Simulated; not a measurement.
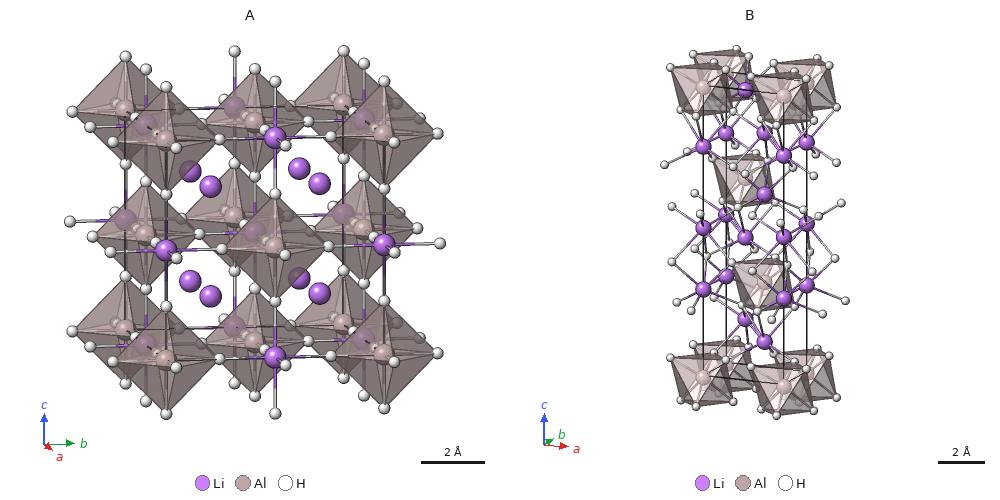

Two structures of Li3AlH6, each relaxed to rest (conventional cells in solid outline, small ones repeated, not to one scale). Method: DFT PBE, scalar-relativistic, plane waves, PAW, without spin polarisation.

State the structure in each panel.

A: 40 atoms a cell on a face-centred cubic lattice, Fm-3m. B: 30 atoms a cell on a rhombohedral (trigonal R) lattice, R3.

Which form lies lower?

B is lower, by 87 meV/atom at this level of theory (energies at zero smearing). Volumes: A 8.7, B 8.5 Å³/atom.

One or both may be structure types tried for this composition rather than known phases.

Of two timed runs behind this (PBE cell relaxation; inputs of 10 atoms), the shorter needed 1.2 s of wall time and the longer 7.7 s, on 4 threads of Arm Neoverse V1. The hosts were shared with other jobs. The program was a development build.
